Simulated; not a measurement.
System: Sb, space group Fd-3m (No. 227).

The given structure:
```
Sb
1.0
     0.00000    3.41152    3.41152
     3.41152    0.00000    3.41152
     3.41152    3.41152    0.00000
Sb
2
Direct
  0.12500 0.12500 0.12500
  0.87500 0.87500 0.87500
```

One of the inputs:
```
crystal:
  lattice:
    - [0.0, 3.3654124609, 3.3654124609]
    - [3.3654124609, 0.0, 3.3654124609]
    - [3.3654124609, 3.3654124609, 0.0]
  atoms:
    - { symbol: Sb, position: [0.125, 0.125, 0.125] }
    - { symbol: Sb, position: [0.875, 0.875, 0.875] }
hamiltonian:
  xc: lda
  pseudopotentials:
    kind: paw
    paw:
      Sb: "pseudopotentials/Sb.paw"
basis:
  ecutwfc: 420
  fft_grid_basis: typed
kpoints:
  mp_grid: { grid: [9, 9, 9], shift: [0, 0, 0] }
magnetization:
  spin_polarized: false
scf:
  occupations: { method: fermi_dirac, width: 0.1 }
  lower_state_search: "off"
output:
  stress: true
```

Command:
```bash
dft run input.yaml --threads 2 --pin off --max-ram 5120MiB --backend cpu --events-out ev --progress --plain --runs-dir out
```

Calculation: plane-wave DFT, scalar-relativistic PAW made under PBE with cores redone for the functional, no dispersion; the given relaxed cell is scaled uniformly, energy at zero smearing counts from the unscaled cell, pressure at the given Fermi-Dirac smearing is positive in compression. Level: LDA, no spin polarisation.

- wave cutoff: 420 eV
- smearing width: 0.1 eV
- k mesh: 9×9×9

V(given) is 39.70 Å³/atom.

Predict the energy change per atom and pressure against V/V(given). The V/V(given) takes the values 0.88, 0.92, 0.96, 1.00, 1.04, 1.08, 1.12.

A third-order Birch–Murnaghan fit gives V0 = 39.68 Å³/atom, B0 = 36.6 GPa and B′ = 3.8. The energy change per atom is 79.45 meV at V/V(given) 0.88 and 54.83 meV at 1.12; the lowest computed point is at V/V(given) 1.00 (0.00 meV). The pressure falls from 5.94 GPa at V/V(given) 0.88 to −3.40 GPa at 1.12, and changes sign near 1.00.

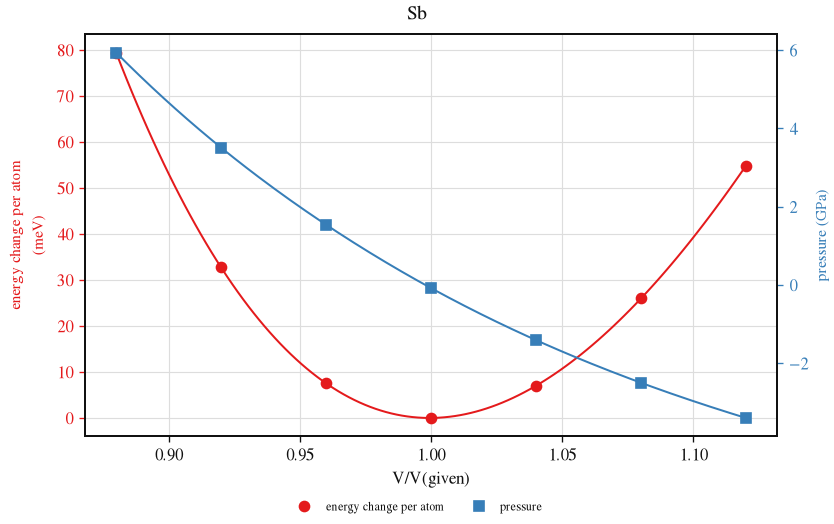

Time and hardware: 7 timed runs behind this (inputs of 2 atoms) took 1.1 to 1.8 s of wall time each (median 1.3 s), on 2 threads of Arm Neoverse V2. The hosts were shared, so the times are rough. The program was a development build.
